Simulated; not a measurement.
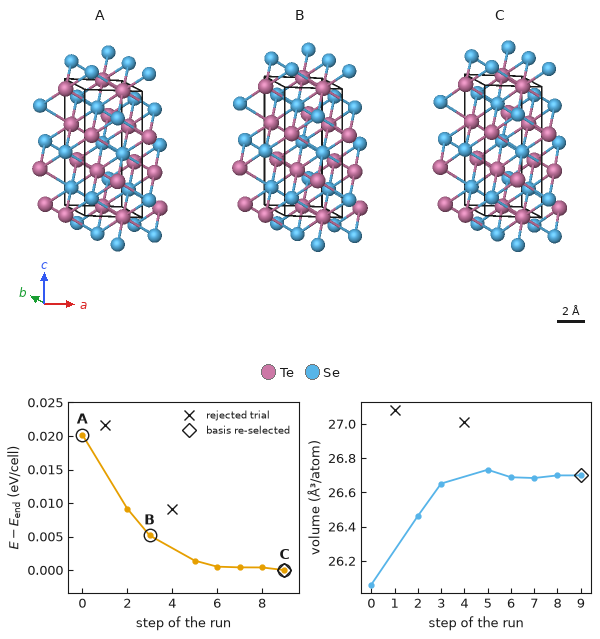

Frames of a relaxation of crystalline TeSe (built on the HgS-154 type type), marked on the history of the run. Style: ball-and-stick. Shown: the cell of the calculation, reduced to other axes, slightly off an axis. Lengths and directions refer to the drawn axes.

The calculation used DFT, r2SCAN+rVV10, plane waves, PAW.

Input
```yaml
crystal:
  lattice:
    - [4.3366331411, 0.0, 0.0]
    - [-2.1683165705, 3.7556344671, 0.0]
    - [0.0, 0.0, 9.6011009682]
  atoms:
    - { symbol: Te, position: [0.3357646055, 0.0, 0.6666666667] }
    - { symbol: Te, position: [0.6642353945, 0.6642353945, 0.0] }
    - { symbol: Te, position: [0.0, 0.3357646055, 0.3333333333] }
    - { symbol: Se, position: [0.3383836666, 0.0, 0.1666666667] }
    - { symbol: Se, position: [0.6616163334, 0.6616163334, 0.5] }
    - { symbol: Se, position: [0.0, 0.3383836666, 0.8333333333] }
kpoints:
  mp_grid: { grid: [6, 6, 4] }
hamiltonian:
  xc: r2scan
  dispersion: rvv10
scf:
  occupations: { method: fermi_dirac, width: 0.03 }
relax:
  f_tol: 0.01
  cell: {}
  max_steps: 120
```

Command:
```bash
dft run input.yaml --threads 2 --pin off --max-ram 29491MiB --backend cpu --events-out ev --progress --plain --runs-dir out
```

Question: What happens along the run?

Answer: After 6 accepted moves (9 points after the start) the energy has fallen by 20.2 meV per cell of the calculation. Largest force component: 0.0055 eV/Å at the start, 0.0013 eV/Å at the end. The pressure goes from 1.22 to 0.02 GPa. The line search rejected the trial steps at points 1, 4 of the run, counted from 0. The SCF was repeated once at an unchanged geometry on a basis and grid sized afresh for the cell, which shifted the energy by 0.4 meV per cell of the calculation at most. The largest moves relative to the cell, 0.035 Å, are those of Se4, Se5 and Se6. Se5 goes along −a. By element the largest moves are Se 0.035 Å, Te 0.012 Å. The volume changes by +2.4 %, with a = b 4.337 → 4.314 Å (−0.5 %), c 9.601 → 9.938 Å (+3.5 %). Near-neighbour distances that change, for instance: Te1–Se5 2.995 → 3.049 Å, Te1–Se5 (another image) 2.964 → 2.976 Å, Te1–Se5 (another image) 2.956 → 2.951 Å. Bond angles that change, for instance: Se5–Te1–Se6 87.2° → 89.9°, Te1–Se5–Te3 87.2° → 89.9°. The space group stays P3_221 (No. 154). Energy changes below include the shifts from bases selected anew. From step 0 to 3: volume +2.3 %, energy −15.0 meV per cell of the calculation. From step 3 to 9: Se atoms move most (0.03 Å), volume +0.2 %, energy −5.2 meV per cell of the calculation.

| step | E − E(0), meV/atom | largest force component, eV/Å | pressure, GPa | volume, Å³/atom | note |
| --- | --- | --- | --- | --- | --- |
| 0 | 0.00 | 0.0055 | 1.22 | 26.062 |  |
| 1 | 0.24 | 0.0275 | -1.26 | 27.079 | rejected |
| 2 | -1.84 | 0.0144 | 0.22 | 26.463 |  |
| 3 | -2.51 | 0.0174 | -0.12 | 26.652 |  |
| 4 | -1.85 | 0.0164 | -0.70 | 27.011 | rejected |
| 5 | -3.13 | 0.0141 | -0.18 | 26.733 |  |
| 6 | -3.28 | 0.0066 | 0.00 | 26.689 |  |
| 7 | -3.30 | 0.0010 | 0.05 | 26.684 |  |
| 8 | -3.30 | 0.0013 | 0.02 | 26.700 |  |
| 9 | -3.37 | 0.0013 | 0.02 | 26.700 | same geometry, new basis |

Time and hardware: the r2SCAN+rVV10 relaxation behind this (6 atoms in its input) needed 3.5 min of wall time on 2 threads of AMD EPYC 7R13 (Zen 3), with a peak memory of 1 GiB. The host was shared with other jobs. The program was a development build.
